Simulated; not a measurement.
**SiB$_{9}$H$_{4}$N$_{9}$ (slab): density, localisation and related maps**

```xyz
23
Lattice="7.5300 0.0000 0.0000 -3.7650 6.5212 0.0000 0.0000 0.0000 13.0000" Properties=species:S:1:pos:R:3 pbc="T T T"
B    -3.7290    6.5017    1.5216
N     1.4412    0.7944    1.3265
B    -1.1338    2.1910    0.8293
N     0.1323    2.9350    0.8515
B    -2.4013    4.3865    0.8263
N    -1.1243    5.1112    0.8531
B     2.6860    0.0145    0.9023
N     3.8949    0.7589    0.7410
B     1.3882    2.2618    0.8983
N     2.6376    2.9363    0.7363
B     0.1390    4.3899    0.8219
N     1.3880    5.1108    0.8381
B     5.1688    0.0453    0.8107
N     6.3961    0.7687    0.9338
B     3.9003    2.2138    0.7332
N     5.1484    2.9341    0.7215
B     2.6565    4.3967    0.8047
N     3.8967    5.0981    0.9252
Si    3.5846    6.3686    3.6349
H     1.6874    0.9443    2.3258
H     3.7171    4.9871    4.2143
H     0.9316    0.6455    4.2984
H     6.0801    0.4243    4.1969
```

PAW files of the earlier set (soft_1).

Computed with DFT PBE, scalar-relativistic, plane waves, PAW.

Core electrons are frozen (PAW), and the valence fields are smoothed inside the atomic spheres.

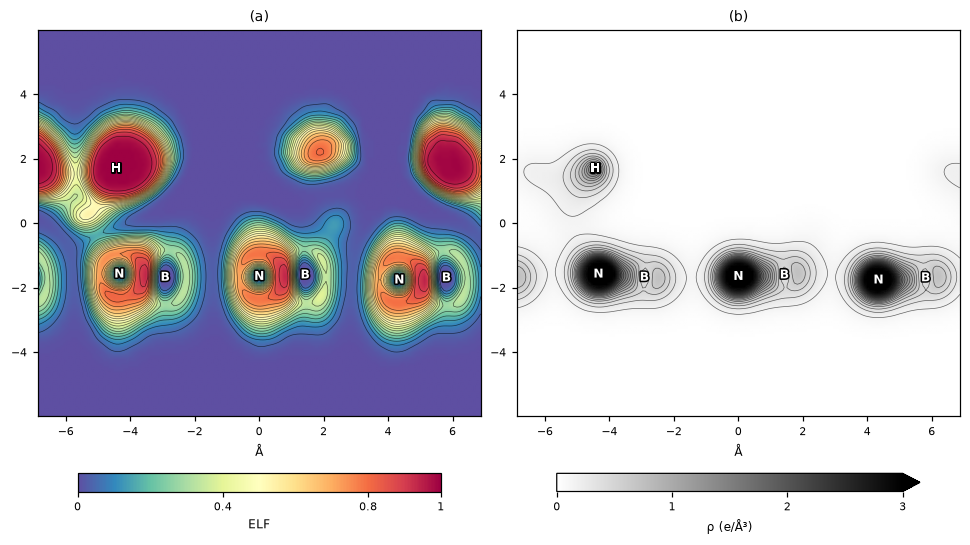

Figure 1. (a) electron localisation function; (b) valence electron density on the (110) plane of the calculation cell, a cut from vacuum to vacuum.

### Interpret the plot.

- The plane passes through N, B and H nuclei.
- Atoms just off the plane (Si, 0.9 Å away) can leave unmarked features too.
- B–N (1.43 Å): ρ at the midpoint is about 1.9 e/Å³; the ELF peaks at about 0.95 between the atoms: a polar covalent bond.
- B–N (1.46 Å): ρ is about 1.7 e/Å³ halfway; the ELF peaks at about 0.95 between the atoms (a shared but strongly polarised pair).
- The density dies away to nearly zero in the vacuum.
- The ELF also peaks beside N, away from the bonds: lone-pair regions.

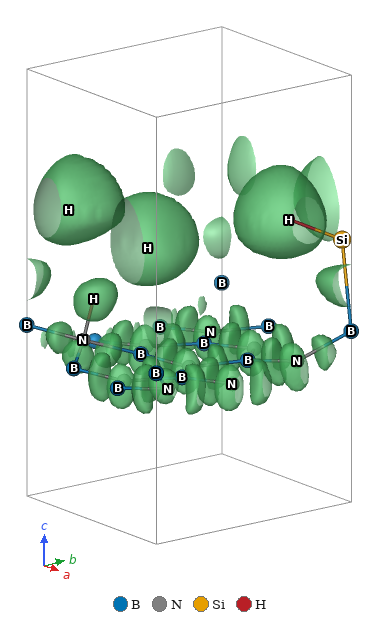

Figure 2. Isosurface of the electron localisation function at 0.85 (green), seen slightly off an axis. Core shells and regions of very low density are left out. Sticks mark near contacts.

### Where are the electrons localised?

At this value the surface marks out 27 regions between bonded B–N atoms (shared pairs), one region between bonded B–Si atoms (shared pairs) and four regions around hydrogen nuclei, counted in one cell of 23 atoms. Counts are for one cell; the picture repeats the cell along the surface. Along the contacts the grid gives the following. N–H (1.04 Å): the ELF climbs to about 1 towards the hydrogen, as it does in any bond to H (a covalent bond by its length).

### Metal or insulator at this level of theory?

It is gapped, with a Kohn–Sham gap of 3.0 eV on the k-point mesh, an upper bound to the gap of this method.

The PBE relaxation behind this (23 atoms in its input) took 70 s on one thread of Intel Xeon 6975P-C (Granite Rapids), with a peak memory of 0.82 GiB. Command: `dft run input.yaml --threads 1 --pin off --max-ram 3072MiB --backend cpu --events-out ev --progress --plain --runs-dir out`. The host was shared, so the time is rough. The program was a development build.
